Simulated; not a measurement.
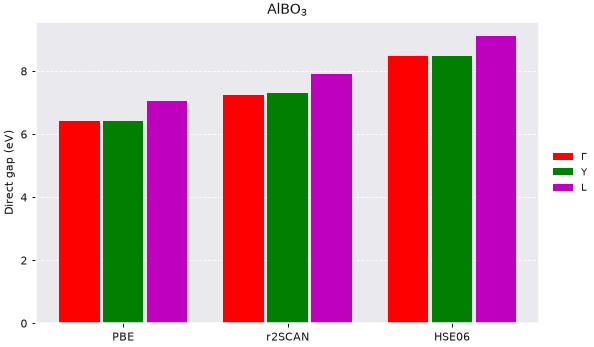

Direct gap at each named k point, by several methods on one cell of AlBO₃, space group C2/m, 10 atoms in the primitive cell, relaxed with r2SCAN; a = 5.85 Å, b = 5.85 Å, c = 5.05 Å, α = 100.79°, β = 100.79°, γ = 26.27°. All runs are without spin-orbit coupling and carry no moments. In reduced coordinates of the cell that was run, Y is (−0.5, −0.5, 1) and L is (−0.5, −0.5, 0.5). The cell is at 7 GPa in PBE. The smallest gap is indirect or lies off these points.

```
method  program  Γ (eV)  Y (eV)  L (eV)
   PBE  unnamed    6.41    6.43    7.04
r2SCAN  unnamed    7.24    7.31    7.92
 HSE06  unnamed    8.47    8.48    9.11
```

### What does PBE0 give? It was run as: PBE0, built-in PAW set, 6×6×4 k mesh, 420 eV cutoff, fixed occupations.

PBE0 keeps the long-range exact exchange that HSE06 screens off, so it lies above HSE06, here by 0.77 eV at Γ. PBE0 gives 9.24 eV at Γ, 9.27 eV at Y and 9.90 eV at L, which is +2.83 eV from PBE at Γ.

### Does PBE0 open these direct gaps by one amount over PBE?

The shifts are +2.83 eV at Γ, +2.84 eV at Y and +2.86 eV at L, and at points that aren't plotted +2.91 eV (Z), +2.90 eV (M), +2.99 eV (N) and +2.99 eV (I): over the named points that both runs hold, a spread of 0.16 eV on a mean of 2.90 eV, so one shift describes them well.

### How do the methods rank at Γ?

From low to high: PBE 6.41, r2SCAN 7.24, HSE06 8.47, PBE0 9.24 eV.

Settings. PBE: built-in PAW set, 10×10×6 k mesh, 420 eV cutoff, Fermi-Dirac smearing of 0.02 eV. r2SCAN: built-in PAW set, 10×10×6 k mesh, 500 eV cutoff, fixed occupations. HSE06: built-in PAW set, 6×6×4 k mesh, 420 eV cutoff, fixed occupations.

The cell was built by a generator and needn't be a form met in nature. r2SCAN, HSE06 and PBE0: the PAW data sets were made with another functional. LDA, GGA and most meta-GGA functionals understate gaps. HSE06 and PBE0: the k mesh is thin for exact exchange. Over all k points computed the smallest gap is 6.27 eV in PBE, 7.15 eV in r2SCAN, 8.32 eV in HSE06 and 9.10 eV in PBE0. In reduced coordinates of the cell that was run, Z is (0, 0, −0.5), M is (0, −0.5, 0), N is (0, −0.5, 0.5) and I is (−0.258, −0.742, 0.5).

Wall-clock times with 10 atoms in the input: PBE band structure, 8.7 s; r2SCAN single point, 20 s; PBE0 single point, 2.4 min; HSE06 single point, 2.5 min. They ran on 4 threads of Arm Neoverse V1. Launch command: `dft run input.yaml --threads 4 --pin off --max-ram 6451MiB --backend cpu --events-out ev --progress --plain --runs-dir out`. The times give a sense of scale, and aren't a controlled comparison. The hosts were shared, and the program was a development build.
